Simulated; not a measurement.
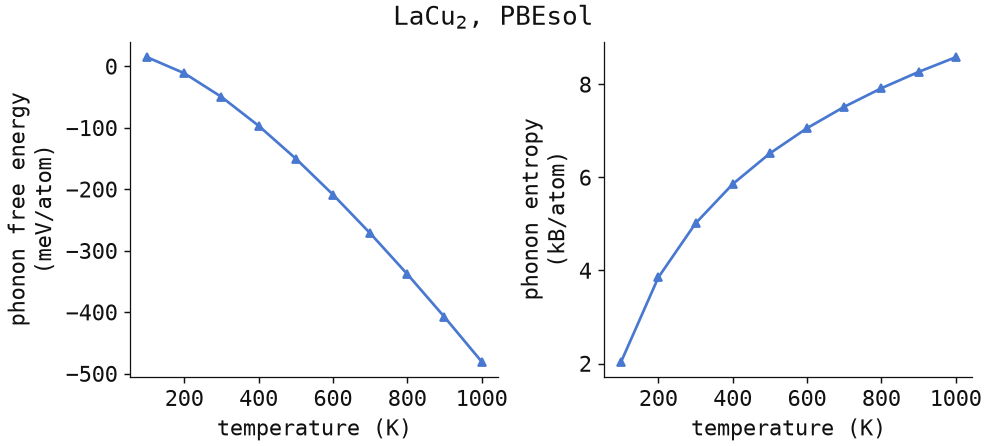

Plotted: phonon free energy and phonon entropy against temperature for LaCu₂, space group P6/mmm (No. 191) (cell built by us, not taken from a database).

Cell as given: a = 4.251 Å, b = 4.251 Å, c = 3.809 Å, α = 90.00°, β = 90.00°, γ = 120.00°; 3 atoms.

Computed with an electronic-structure code: plane-wave density functional theory, PAW datasets, Gaussian smearing 0.15 eV: harmonic lattice thermodynamics at fixed volume from displacements in the supercell given; kB is Boltzmann's constant. Level: PBEsol, no spin polarisation.

- PAW set: soft_2
- wave cutoff: 420 eV
- k mesh of unit cell: 10×10×10
- supercell: (2, 2, 2)

### What does the phonon free energy do across the range?

It falls from 15 meV/atom at temperature 100 K to −480 meV/atom at 1000 K.

### What does the phonon entropy do across the range?

It rises from 2.041 kB/atom at temperature 100 K to 8.584 kB/atom at 1000 K.

### What does the calculation give for the zero point phonon energy?

21.9 meV/atom.

Caveats: a metal or a gap under 0.1 eV, low and unstable modes depend on mesh and smearing.

Cost: the PBEsol phonon run behind this took 6.9 min (wall time) on 4 threads of Intel Xeon Platinum 8259CL (Skylake/Cascade Lake), with a peak memory of 5.1 GiB. Launch command: `dft run input.yaml --threads 4 --pin off --max-ram 8192MiB --backend cpu --events-out ev --progress --plain --runs-dir out`. The host was shared, and the program was a development build.
